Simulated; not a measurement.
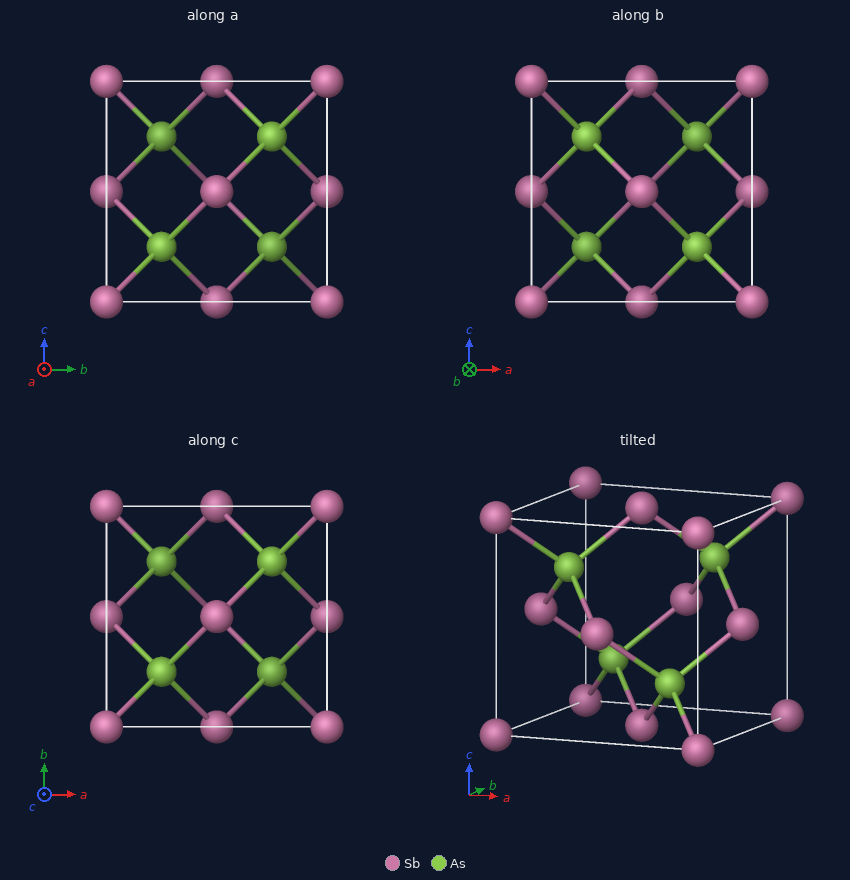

This ball-and-stick model is shown along the a axis, along the b axis, along the c axis and slightly off an axis. Thin lines show the conventional unit cell, with boundary atoms drawn in all their periodic places.

Lattice parameters: a = 6.574 Å, b = 6.574 Å, c = 6.574 Å, α = 90.00°, β = 90.00°, γ = 90.00°. Put a along x and b in the xy plane.

> Reconstruct the structure as a POSCAR file.

```
Sb As
1.0
     6.574    0.000    0.000
     0.000    6.574    0.000
     0.000    0.000    6.574
Sb As
4 4
Direct
  0.0000 0.0000 0.0000
  0.0000 0.5000 0.5000
  0.5000 0.0000 0.5000
  0.5000 0.5000 0.0000
  0.2500 0.2500 0.7500
  0.2500 0.7500 0.2500
  0.7500 0.2500 0.2500
  0.7500 0.7500 0.7500
```

Source of the structure: a structure type filled with these elements by a generator (whether the compound takes this form wasn't checked). Earlier steps of the study, as a rule a relaxation of our own, may have changed the cell and positions, so they can lie some per cent off the listed ones. It was run through an electronic-structure code as a DFT input.

Time and hardware: the PBE single point behind this (2 atoms in its input) needed 12 s of wall time on one thread of Arm Neoverse V2, with a peak memory of 0.39 GiB. The host was shared, so the time is rough. The program was a development build.
